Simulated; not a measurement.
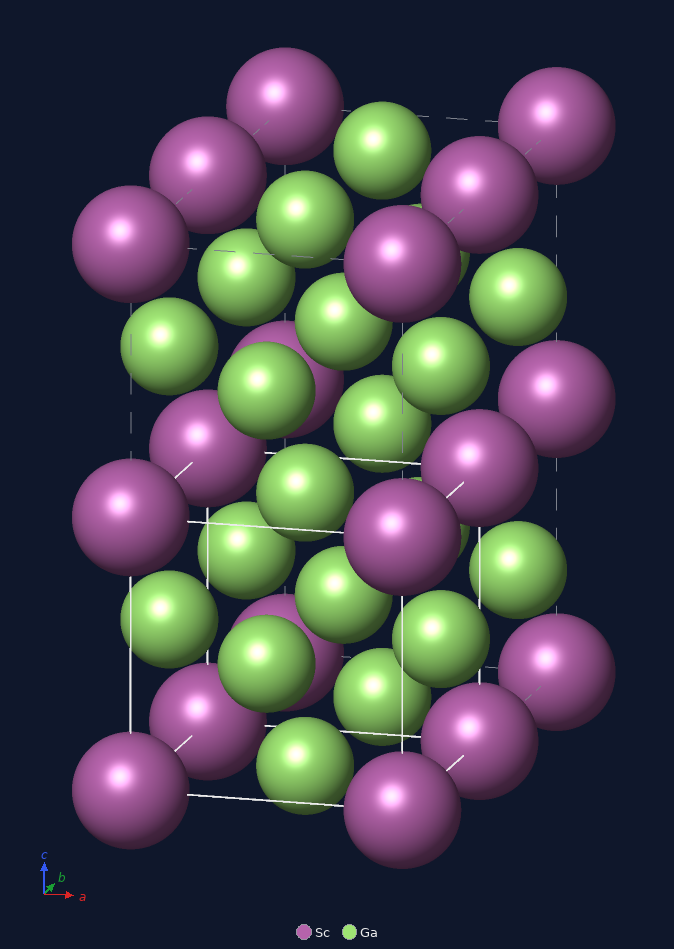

Spheres-only representation of a periodic structure, projected slightly off an axis. The drawing covers 1×2×2 cells, and the solid lines enclose one conventional unit cell.

ScGa3, space group Pm-3m (No. 221), a = 4.12 Å, b = 4.12 Å, c = 4.12 Å, α = 90.00°, β = 90.00°, γ = 90.00°.

Method used: unnamed code, DFT PBE, spin-orbit coupling, plane waves, PAW. It ran with a basis cut at 420 eV, k-mesh 8×8×8, Gaussian smearing of 0.05 eV, no moments seeded, so the run stays non-magnetic, spinor wavefunctions.

> What does the calculation say: metal or gapped?

No gap: in this calculation bands cross the Fermi level.

> What pressure does the calculation give for this cell?

The computed pressure is 0.0 GPa, close to zero.

The structure comes from a structure type known for this compound. Earlier steps of the study may have refined or changed the cell and positions. It went into a calculation with the program.

Run time: a run of the PBE single point with spin-orbit coupling behind this (4 atoms in its input) took 24 s of wall time on 2 threads of Arm Neoverse V1, with a peak memory of 0.67 GiB. The host was shared with other jobs. The program was a development build.
